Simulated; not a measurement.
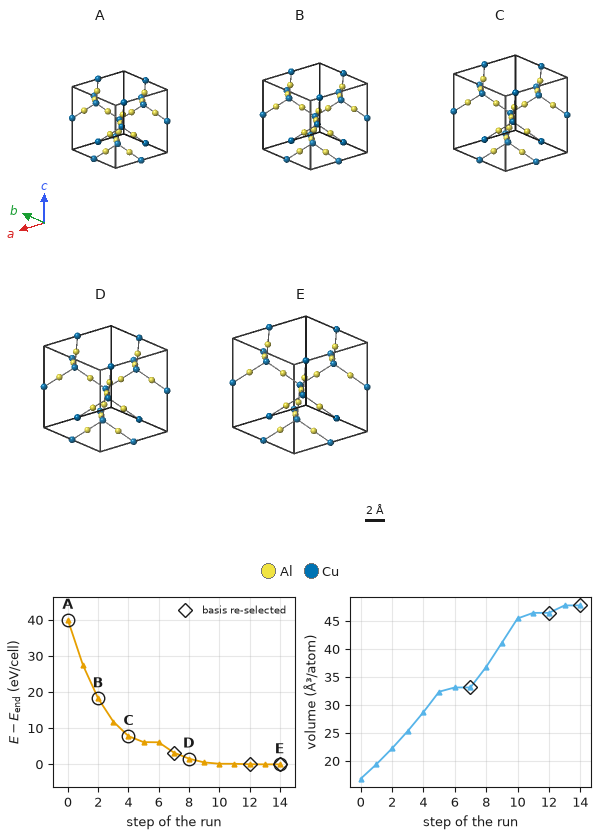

Frames of a relaxation of solid Al₂Cu (a generated structure, set up in Fd-3m) (coarse preliminary run), marked on the history of the run. Style: ball-and-stick. Shown: the conventional cell (4 times the calculation's cell), from a free direction. Lengths and directions refer to the drawn axes.

Computed with an electronic-structure code, DFT PBE, scalar-relativistic, plane waves, PAW.

The input:
```yaml
crystal:
  lattice:
    - [0.0, 3.69667621, 3.69667621]
    - [3.69667621, 0.0, 3.69667621]
    - [3.69667621, 3.69667621, 0.0]
  atoms:
    - { symbol: Al, position: [0.625, 0.625, 0.625] }
    - { symbol: Al, position: [0.625, 0.625, 0.125] }
    - { symbol: Al, position: [0.625, 0.125, 0.625] }
    - { symbol: Al, position: [0.125, 0.625, 0.625] }
    - { symbol: Cu, position: [0.5, 0.5, 0.5] }
    - { symbol: Cu, position: [0.75, 0.75, 0.75] }
basis:
  ecutwfc: 420
kpoints:
  mp_grid: { grid: [4, 4, 4] }
hamiltonian:
  xc: pbe
scf:
  occupations: { method: gaussian, width: 0.1 }
  lower_state_search: "off"
output:
  forces: true
  stress: true
  eigenvalues: true
relax:
  adjacent_minimum: "off"
  f_tol: 0.04
  max_steps: 70
  cell: { stress_tol: 0.4 }
```

Launched with:
```bash
dft run input.yaml --threads 1 --pin off --max-ram 2560MiB --backend cpu --events-out ev --progress --plain --runs-dir out
```

Q: Describe the path.

A: The atoms keep their places relative to the cell (all moves are under 0.005 Å). The drawn cell changes as follows: a = b = c 7.393 → 10.469 Å (+41.6 %); the volume changes by +184.0 %. Some distances before and after: Al1–Cu5 1.601 → 2.267 Å. The space group stays Fd-3m (No. 227). Over 11 accepted moves (14 points after the start) the energy falls by 40.031 eV per cell of the calculation. All forces vanish by symmetry, so only the cell relaxes. Pressure: 158.18 GPa at the start and 0.25 GPa at the end. At 3 points the geometry stayed and the basis and grid were re-selected for the new cell (energy shift of 2.853 eV per cell of the calculation at most each time). Energy changes below include the shifts from bases selected anew. From step 0 to 2: volume +32.2 %, energy −21.754 eV per cell of the calculation. From step 2 to 4: volume +29.1 %, energy −10.443 eV per cell of the calculation. From step 4 to 8: volume +28.1 %, energy −6.250 eV per cell of the calculation. From step 8 to 14: volume +29.9 %, energy −1.583 eV per cell of the calculation.

The PBE cell relaxation behind this (6 atoms in its input) needed 41 s (wall time) on one thread of Intel Xeon Platinum 8488C (Sapphire Rapids), with a peak memory of 0.52 GiB. The host was shared, so the time is rough. The program was a development build.
